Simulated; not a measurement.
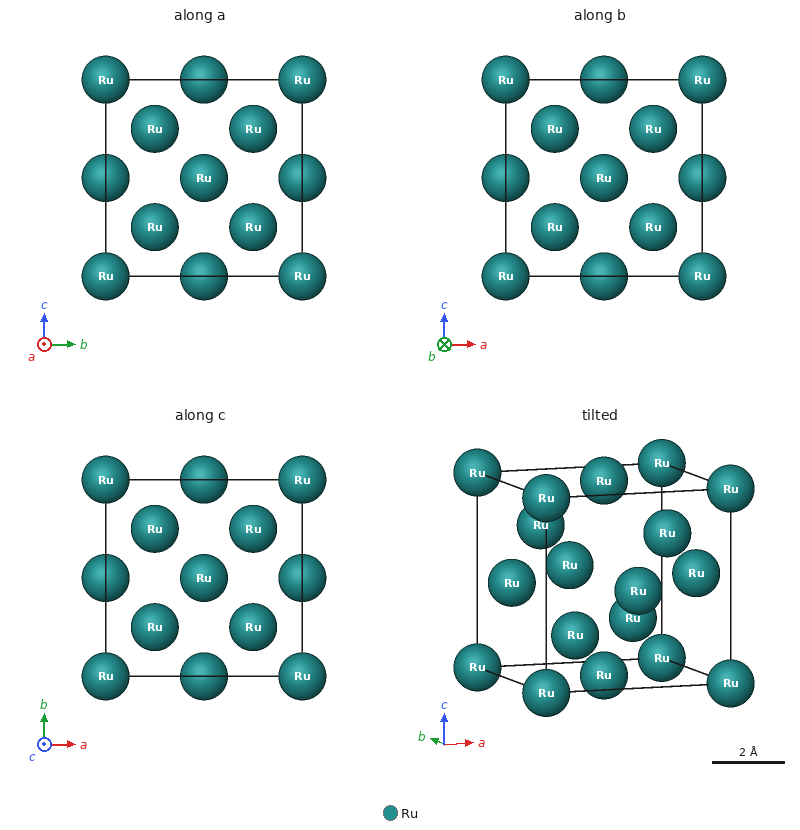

Spheres-only representation of a periodic structure, projected along the a axis, along the b axis, along the c axis and slightly off an axis. The conventional unit cell is outlined; an atom on or near a face, edge or corner is repeated at each equivalent position.

Lattice parameters: a = 5.488 Å, b = 5.488 Å, c = 5.488 Å, α = 90.00°, β = 90.00°, γ = 90.00°. Put a along x and b in the xy plane.

> Put the structure into a POSCAR file.

```
Ru
1.0
     5.488    0.000    0.000
     0.000    5.488    0.000
     0.000    0.000    5.488
Ru
8
Direct
  0.7500 0.7500 0.2500
  0.0000 0.5000 0.5000
  0.7500 0.2500 0.7500
  0.0000 0.0000 0.0000
  0.2500 0.7500 0.7500
  0.5000 0.5000 0.0000
  0.2500 0.2500 0.2500
  0.5000 0.0000 0.5000
```

It goes back to a structure type filled with this element by a generator (whether the element takes this form wasn't checked). What is shown is the relaxed result from DFT, RPBE, plane waves (420 eV) with PAW, scalar-relativistic.

The RPBE relaxation behind this (2 atoms in its input) took 3.1 s of wall time on 2 threads of Intel Xeon 6975P-C (Granite Rapids). The host was shared with other jobs. The program was a development build.
